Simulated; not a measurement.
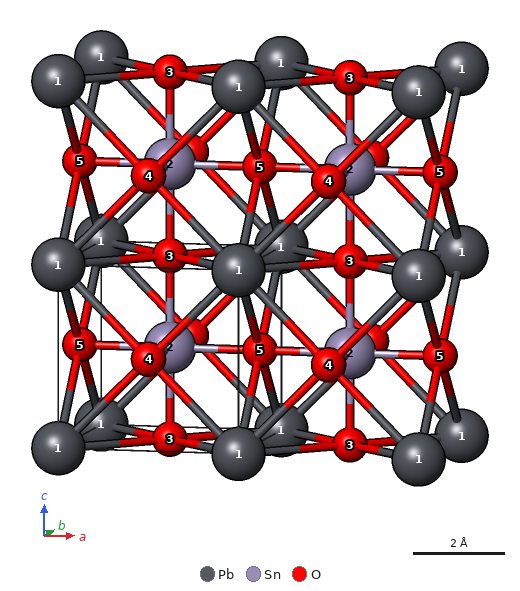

The starting point is solid SnPbO3 (built on the cubic perovskite type) at its r2SCAN-relaxed geometry. A ball-and-stick model of the cell of the calculation, repeated 2 × 1 × 2 with one cell outlined, seen slightly off an axis.

Level of theory: DFT, PBE, plane waves, PAW. Set-up: plane-wave cutoff 420 eV; k-point mesh 6 × 6 × 6; occupations fermi dirac; smearing width 0.02 eV; no spin polarisation.

Now this is done to it. All lengths are scaled by −1.5 % (volume −4.4 %). The atoms were relaxed with r2SCAN under that strain, and this is a single point on that geometry.

Predict the response.

Answer. The energy rises by 36.4 meV per atom. Pressure: 5.5 GPa before, 14.2 GPa after. All forces vanish by symmetry. Among the bonded contacts that change: O–Pb 2.882 → 2.839 Å, O–Sn 2.038 → 2.007 Å. The space group stays Pm-3m (No. 221).

Drawn alike, the variant:

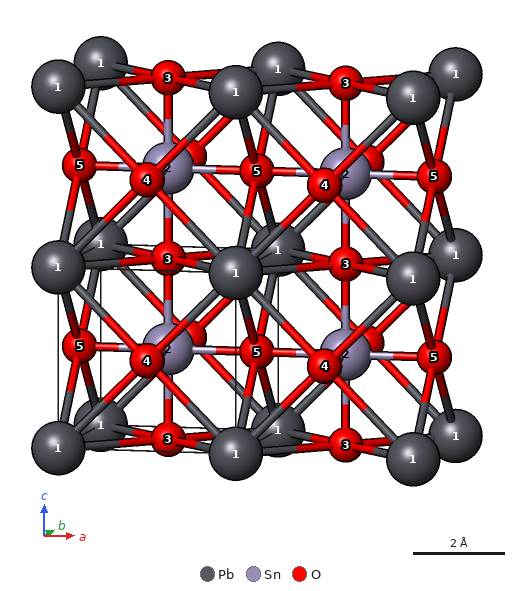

Timing: two timed runs behind this (PBE single point; inputs of 5 atoms) took 1.1 s of wall time each, on 4 threads of Arm Neoverse V1. The hosts were shared, so the times are rough. The program was a development build.
